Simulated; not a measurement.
## Field-gradient calculation of K$_{4}$Al$_{3}$Si$_{3}$ClO$_{12}$ (part 1 of 2)

System: K$_{4}$Al$_{3}$Si$_{3}$ClO$_{12}$ (P-43n, 46 atoms in the cell).
Method: DFT, PBEsol, plane-wave PAW, default files, scalar-relativistic, no spin polarisation.

It belongs to a series of runs on one base structure; here: functional PBEsol at the relaxed positions.

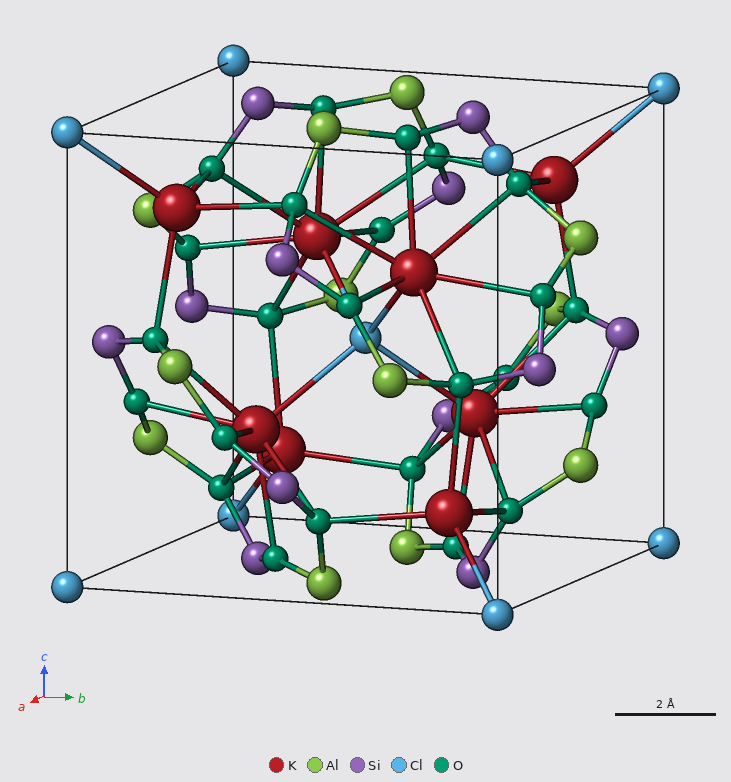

Fig. 1: The input geometry (ball-and-stick view of the cell of the calculation, seen slightly off an axis).

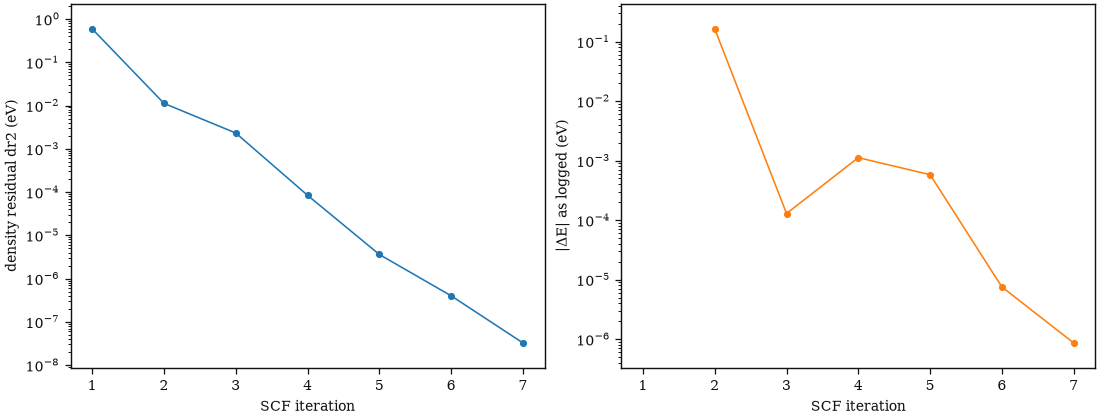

Fig. 2: Convergence of the self-consistent field: density residual dr2 and size of the energy change against the SCF iteration. The residual falls at every step.

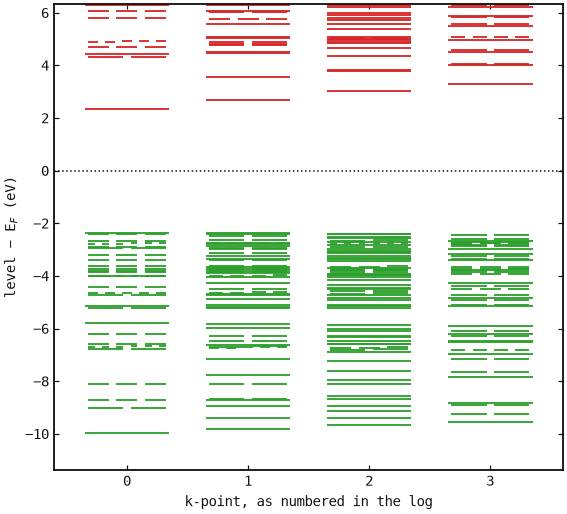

Fig. 3: Kohn–Sham levels near the Fermi level (dotted) at the few k-points that the log prints; levels within 0.02 eV of each other stand side by side. Among these points the highest filled and lowest empty levels are 4.70 eV apart, which is the gap on the mesh.

The input that produced these results follows, with the program's output.

### Input file
```yaml
crystal:
  lattice:
    - [9.253, 0.0, 0.0]
    - [0.0, 9.253, 0.0]
    - [0.0, 0.0, 9.253]
  atoms:
    - { symbol: K, position: [0.1837065085, 0.1837065085, 0.1837065085] }
    - { symbol: K, position: [0.6837065085, 0.3162934915, 0.3162934915] }
    - { symbol: K, position: [0.8162934915, 0.8162934915, 0.1837065085] }
    - { symbol: K, position: [0.3162934915, 0.6837065085, 0.3162934915] }
    - { symbol: K, position: [0.1837065085, 0.8162934915, 0.8162934915] }
    - { symbol: K, position: [0.6837065085, 0.6837065085, 0.6837065085] }
    - { symbol: K, position: [0.8162934915, 0.1837065085, 0.8162934915] }
    - { symbol: K, position: [0.3162934915, 0.3162934915, 0.6837065085] }
    - { symbol: Al, position: [0.25, 0.5, 0.0] }
    - { symbol: Al, position: [0.0, 0.25, 0.5] }
    - { symbol: Al, position: [0.75, 0.5, 0.0] }
    - { symbol: Al, position: [0.0, 0.75, 0.5] }
    - { symbol: Al, position: [0.5, 0.0, 0.25] }
    - { symbol: Al, position: [0.5, 0.0, 0.75] }
    - { symbol: Si, position: [0.25, 0.0, 0.5] }
    - { symbol: Si, position: [0.5, 0.25, 0.0] }
    - { symbol: Si, position: [0.75, 0.0, 0.5] }
    - { symbol: Si, position: [0.5, 0.75, 0.0] }
    - { symbol: Si, position: [0.0, 0.5, 0.25] }
    - { symbol: Si, position: [0.0, 0.5, 0.75] }
    - { symbol: Cl, position: [0.0, 0.0, 0.0] }
    - { symbol: Cl, position: [0.5, 0.5, 0.5] }
    - { symbol: O, position: [0.1538509257, 0.1447483523, 0.4719788443] }
    - { symbol: O, position: [0.6447483523, 0.3461490743, 0.0280211557] }
    - { symbol: O, position: [0.8461490743, 0.8552516477, 0.4719788443] }
    - { symbol: O, position: [0.3552516477, 0.6538509257, 0.0280211557] }
    - { symbol: O, position: [0.1538509257, 0.8552516477, 0.5280211557] }
    - { symbol: O, position: [0.6447483523, 0.6538509257, 0.9719788443] }
    - { symbol: O, position: [0.8461490743, 0.1447483523, 0.5280211557] }
    - { symbol: O, position: [0.3552516477, 0.3461490743, 0.9719788443] }
    - { symbol: O, position: [0.4719788443, 0.1538509257, 0.1447483523] }
    - { symbol: O, position: [0.0280211557, 0.6447483523, 0.3461490743] }
    - { symbol: O, position: [0.4719788443, 0.8461490743, 0.8552516477] }
    - { symbol: O, position: [0.0280211557, 0.3552516477, 0.6538509257] }
    - { symbol: O, position: [0.5280211557, 0.1538509257, 0.8552516477] }
    - { symbol: O, position: [0.9719788443, 0.6447483523, 0.6538509257] }
    - { symbol: O, position: [0.5280211557, 0.8461490743, 0.1447483523] }
    - { symbol: O, position: [0.9719788443, 0.3552516477, 0.3461490743] }
    - { symbol: O, position: [0.6538509257, 0.0280211557, 0.3552516477] }
    - { symbol: O, position: [0.1447483523, 0.4719788443, 0.1538509257] }
    - { symbol: O, position: [0.3461490743, 0.0280211557, 0.6447483523] }
    - { symbol: O, position: [0.8552516477, 0.4719788443, 0.8461490743] }
    - { symbol: O, position: [0.6538509257, 0.9719788443, 0.6447483523] }
    - { symbol: O, position: [0.1447483523, 0.5280211557, 0.8461490743] }
    - { symbol: O, position: [0.3461490743, 0.9719788443, 0.3552516477] }
    - { symbol: O, position: [0.8552516477, 0.5280211557, 0.1538509257] }
kpoints:
  mp_grid: { grid: [3, 3, 3] }
scf:
  occupations: { method: fermi_dirac, width: 0.02 }
hamiltonian:
  xc: pbesol
  pseudopotentials: { kind: paw }
output:
  forces: true
  stress: true
  populations: true
  efg:
    quadrupole_moments_barn: { K: 0.0603, Al: 0.1466, Cl: -0.08112, O: -0.02558 }
    contact_densities: true
```

Launched with:
```bash
dft run input.yaml --threads 1 --pin off --max-ram 3072MiB --backend cpu --events-out ev --progress --plain --runs-dir out
```

### What the program printed
```
Engine: dft, x86_64-unknown-linux-gnu
Pseudopotentials: kind: paw
Pseudopotential: K, paw, valence charge 9, recommended cutoff 420 eV (normal), K.paw
Pseudopotential: Al, paw, valence charge 3, recommended cutoff 420 eV (normal), Al.paw
Pseudopotential: Si, paw, valence charge 4, recommended cutoff 420 eV (normal), Si.paw
Pseudopotential: Cl, paw, valence charge 7, recommended cutoff 420 eV (normal), Cl.paw
Pseudopotential: O, paw, valence charge 6, recommended cutoff 420 eV (normal), O.paw
Functional definition: PBEsol
  exchange = pbesol_x
  correlation = pbesol_c
Crystal: 46 atoms, lattice volume = 792.223 Å³
Basis set: ecut = 420 eV, 15515 PW (Γ), exchange–correlation on 128×128×128 points (8 copies of the dense FFT grid, shifted against one another)
Bands: 182, of which v1, the nominal top of the filled ones, is band 136 counted from 1 (135 counted from 0)
Symmetry: 24 space group operations
Space group: P-43n (ITA 218), of the structure as read, at distance tolerance 9.3e-5 Å
k-points: 4 of 27 (time reversal used)
Non-local potential: K, projectors of the file, l = 0: 3, l = 1: 2, l = 2: 2
Non-local potential: Al, projectors of the file, l = 0: 2, l = 1: 2, l = 2: 1
Non-local potential: Si, projectors of the file, l = 0: 2, l = 1: 2, l = 2: 2
Non-local potential: Cl, projectors of the file, l = 0: 2, l = 1: 2, l = 2: 2
Non-local potential: O, projectors of the file, l = 0: 2, l = 1: 2, l = 2: 1
PAW form: soft (Blöchl's): semilocal exchange-correlation on the pseudo side does not see the compensation charge
PAW frozen core: K, regenerated for the run's functional, and the local potential with it (the file was generated under x = pbe(κ = 0.804, μ = 0.2195149727645171), c = pbe(β = 0.06672455060314922))
PAW frozen core: Al, regenerated for the run's functional, and the local potential with it (the file was generated under x = pbe(κ = 0.804, μ = 0.2195149727645171), c = pbe(β = 0.06672455060314922))
PAW frozen core: Si, regenerated for the run's functional, and the local potential with it (the file was generated under x = pbe(κ = 0.804, μ = 0.2195149727645171), c = pbe(β = 0.06672455060314922))
PAW frozen core: Cl, regenerated for the run's functional, and the local potential with it (the file was generated under x = pbe(κ = 0.804, μ = 0.2195149727645171), c = pbe(β = 0.06672455060314922))
PAW frozen core: O, regenerated for the run's functional, and the local potential with it (the file was generated under x = pbe(κ = 0.804, μ = 0.2195149727645171), c = pbe(β = 0.06672455060314922))
PAW one-centre angular grid: K, 110 points (default); XC on 64 Gauss nodes
PAW one-centre angular grid: Al, 110 points (default); XC on 64 Gauss nodes
PAW one-centre angular grid: Si, 110 points (default); XC on 64 Gauss nodes
PAW one-centre angular grid: Cl, 110 points (default); XC on 64 Gauss nodes
PAW one-centre angular grid: O, 110 points (default); XC on 64 Gauss nodes
Initial density: superposition of atomic densities (neutral atoms: chi_scale 0, normalization atom), corrected by the library's trained network
Initial wavefunctions: pseudopotential atomic-orbital guess
Functional: x = pbesol(κ = 0.804, μ = 0.12345679012345678), c = pbesol(β = 0.046)
SCF iter   1: F=—  HF=-34651.522479 eV  |F-HF|=—  |Δ(HF+E_count)|=         —  Δρ=9.70e-3  dr2=5.90e-1  ethr=1.77e-3  ⟨swp⟩=6.0  Hψ=3312  notcnv=0  defer=121
preconditioner: auto → Resta (q_TF=auto, 2.283 Å⁻¹)  ε∞=2.9  [insulator: Δε(μ)=4.528 eV  Ē_g=15.445 eV  σ=0.020 eV  W_gap=1.00  n_scr=170 (ndim 8)  ℏωp=21.1 eV  f_vac=0.198  D(μ)=0.00/eV (n_scr^D=0)  ε∞_Penn≈2.9]
SCF iter   2: F=—  HF=-34651.359148 eV  |F-HF|=—  |Δ(HF+E_count)|=   1.63e-1  Δρ=1.82e-3  dr2=1.12e-2  ethr=2.17e-4  ⟨swp⟩=2.0  Hψ=1321  notcnv=0  defer=168
SCF iter   3: F=—  HF=-34651.359019 eV  |F-HF|=—  |Δ(HF+E_count)|=   1.29e-4  Δρ=6.89e-4  dr2=2.31e-3  ethr=4.11e-6  ⟨swp⟩=2.0  Hψ=1003  notcnv=0  defer=168
SCF iter   4: F=—  HF=-34651.360140 eV  |F-HF|=—  |Δ(HF+E_count)|=   1.12e-3  Δρ=1.14e-4  dr2=8.40e-5  ethr=8.50e-7  ⟨swp⟩=2.0  Hψ=963  notcnv=0  defer=168
SCF iter   5: F=—  HF=-34651.360719 eV  |F-HF|=—  |Δ(HF+E_count)|=   5.79e-4  Δρ=1.84e-5  dr2=3.60e-6  ethr=3.09e-8  ⟨swp⟩=2.0  Hψ=969  notcnv=0  defer=168
SCF iter   6: F=—  HF=-34651.360726 eV  |F-HF|=—  |Δ(HF+E_count)|=   7.52e-6  Δρ=5.27e-6  dr2=3.99e-7  ethr=1.32e-9  ⟨swp⟩=2.0  Hψ=972  notcnv=0  defer=168
SCF iter   7: F=-34651.360727 eV  HF=-34651.360727 eV  |F-HF|=5.18e-8  |Δ(HF+E_count)|=   8.63e-7  Δρ=1.76e-6  dr2=3.25e-8  ethr=3.68e-11  ⟨swp⟩=18.2  Hψ=4847  notcnv=0
SCF 1 converged in 7 iterations: F = -34651.360727 eV  dr2 = 3.25e-8
  greatest PAW one-centre occupation: 0.987 electrons in one spin orbital (limit 2), on the K atom at site 7 (counted from 0), in its partial waves of l = 0
SCF converged after 7 iterations
Free energy (F): -34651.360727 eV
Harris-Foulkes:  -34651.360727 eV  (|F-HF|=5.18e-8)
Internal energy: -34651.360727 eV  (E = F + TS)
E sigma→0 (E₀):  -34651.360727 eV
Fermi energy:    4.320014 eV
--- Per-component energies (eV) ---
  E_band       = -1640.410001
  E_kinetic    = 7049.380779
  E_local      = -18631.109856  (includes V_loc(G=0)·N_el)
  E_nonlocal   = 1533.406568
  E_hartree    = 6920.122698
  E_xc         = -3618.120715
  E_vxc        = -4284.538882  (∫ρ·V_xc dr)
  E_paw        = -16778.360913  (= ΣΔE_a)
  E_vpaw       = -1147.854001  (= ΣTr[D̂ρ^β])
  E_aug_tail   = 0.061118  (compensation charges beyond the density's cutoff)
  E_ewald      = -11128.911459
  E_core_change = 2.171053  (= ΣΔE_core)
  E_smearing   = -0.000000  (= −TS)
  E_closure    = -0.000000  (closes the sum)
  Σ components = -34651.360727   (vs F -34651.360727, Δ=0.00e0)
--- Forces (eV/Å), atoms counted from 1 ---
  atom   1  K      0.03377079     0.03377079     0.03377079
  atom   2  K      0.03377079    -0.03377079    -0.03377079
  atom   3  K     -0.03377079    -0.03377079     0.03377079
  atom   4  K     -0.03377079     0.03377079    -0.03377079
  atom   5  K      0.03377079    -0.03377079    -0.03377079
  atom   6  K      0.03377079     0.03377079     0.03377079
  atom   7  K     -0.03377079     0.03377079    -0.03377079
  atom   8  K     -0.03377079    -0.03377079     0.03377079
  atom   9  Al     0.00000000     0.00000000     0.00000000
  atom  10  Al    -0.00000000    -0.00000000     0.00000000
  atom  11  Al    -0.00000000    -0.00000000     0.00000000
  atom  12  Al    -0.00000000    -0.00000000    -0.00000000
  atom  13  Al     0.00000000    -0.00000000    -0.00000000
  atom  14  Al    -0.00000000     0.00000000    -0.00000000
  atom  15  Si    -0.00000000     0.00000000     0.00000000
  atom  16  Si    -0.00000000    -0.00000000    -0.00000000
  atom  17  Si    -0.00000000    -0.00000000    -0.00000000
  atom  18  Si     0.00000000    -0.00000000    -0.00000000
  atom  19  Si    -0.00000000     0.00000000     0.00000000
  atom  20  Si     0.00000000    -0.00000000     0.00000000
  atom  21  Cl    -0.00000000    -0.00000000     0.00000000
  atom  22  Cl    -0.00000000     0.00000000     0.00000000
  atom  23  O      0.01139992    -0.04611337     0.02715214
  atom  24  O     -0.04611337    -0.01139992    -0.02715214
  atom  25  O     -0.01139992     0.04611337     0.02715214
  atom  26  O      0.04611337     0.01139992    -0.02715214
  atom  27  O      0.01139992     0.04611337    -0.02715214
  atom  28  O     -0.04611337     0.01139992     0.02715214
  atom  29  O     -0.01139992    -0.04611337    -0.02715214
  atom  30  O      0.04611337    -0.01139992     0.02715214
  atom  31  O      0.02715214     0.01139992    -0.04611337
  atom  32  O     -0.02715214    -0.04611337    -0.01139992
  atom  33  O      0.02715214    -0.01139992     0.04611337
  atom  34  O     -0.02715214     0.04611337     0.01139992
  atom  35  O     -0.02715214     0.01139992     0.04611337
  atom  36  O      0.02715214    -0.04611337     0.01139992
  atom  37  O     -0.02715214    -0.01139992    -0.04611337
  atom  38  O      0.02715214     0.04611337    -0.01139992
  atom  39  O      0.01139992    -0.02715214     0.04611337
  atom  40  O     -0.04611337     0.02715214     0.01139992
  atom  41  O     -0.01139992    -0.02715214    -0.04611337
  atom  42  O      0.04611337     0.02715214    -0.01139992
  atom  43  O      0.01139992     0.02715214    -0.04611337
  atom  44  O     -0.04611337    -0.02715214    -0.01139992
  atom  45  O     -0.01139992     0.02715214     0.04611337
  atom  46  O      0.04611337    -0.02715214     0.01139992
  max |Σ_I F_I| component: 3.47e-17 eV/Å
--- Stress (GPa, compression-positive) ---
        0.596965      -0.000000      -0.000000
        0.000000       0.596965      -0.000000
        0.000000      -0.000000       0.596965
  P = ⅓ Tr σ = 0.5970 GPa (5.970 kbar)
```

Cost: the run behind this (46 atoms in its input) took 37 s (wall time) on one thread of AMD EPYC 9R45 (Zen 5). The host was shared, so the time is rough. The program was a development build.
